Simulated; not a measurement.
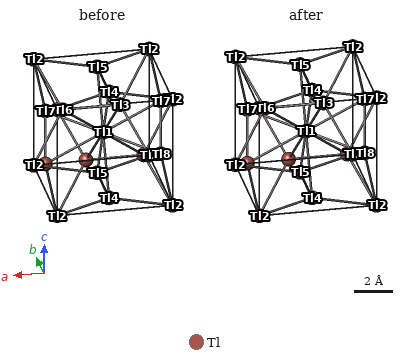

The structure of solid Tl (built on the beta-tungsten (A15)_223 type) before (left) and after (right) a relaxation, at one scale.

The picture is a ball-and-stick view of the cell of the calculation, seen from a free direction.

Case: beta-tungsten (A15) type (Pm-3n, No. 223).

Theory: DFT PBE, scalar-relativistic, plane waves, PAW.

The input:
```yaml
crystal:
  lattice:
    - [6.2441256393, 0.0, 0.0]
    - [0.0, 6.2441256393, 0.0]
    - [0.0, 0.0, 6.2441256393]
  atoms:
    - { symbol: Tl, position: [0.5, 0.5, 0.5] }
    - { symbol: Tl, position: [0.0, 0.0, 0.0] }
    - { symbol: Tl, position: [0.25, 0.0, 0.5] }
    - { symbol: Tl, position: [0.5, 0.25, 0.0] }
    - { symbol: Tl, position: [0.5, 0.75, 0.0] }
    - { symbol: Tl, position: [0.75, 0.0, 0.5] }
    - { symbol: Tl, position: [0.0, 0.5, 0.75] }
    - { symbol: Tl, position: [0.0, 0.5, 0.25] }
basis:
  ecutwfc: 420
kpoints:
  mp_grid: { grid: [6, 6, 6] }
hamiltonian:
  xc: pbe
scf:
  occupations: { method: gaussian, width: 0.1 }
output:
  forces: true
  stress: true
  eigenvalues: true
relax:
  adjacent_minimum: "off"
  f_tol: 0.01
  max_steps: 80
  cell: { stress_tol: 0.05 }
```

> Describe what moved and what it gained.

No atom moves by more than 0.005 Å relative to the cell. Cell: a = b = c 6.244 → 6.344 Å (+1.6 %). Volume +4.9 %. Some distances before and after: Tl1–Tl3 3.491 → 3.546 Å, Tl3–Tl6 3.122 → 3.172 Å. The space group stays Pm-3n (No. 223). The energy falls by 49.9 meV per cell of the calculation in 2 accepted moves (3 points after the start). All forces vanish by symmetry, so only the cell relaxes. The pressure goes from 1.40 to 0.02 GPa. At 1 point the geometry stayed and the basis and grid were re-selected for the new cell (energy shift of 3.1 meV per cell of the calculation at most each time).

Time and hardware: the PBE cell relaxation behind this (8 atoms in its input) took 73 s on one thread (processor not recorded). The program was a development build.
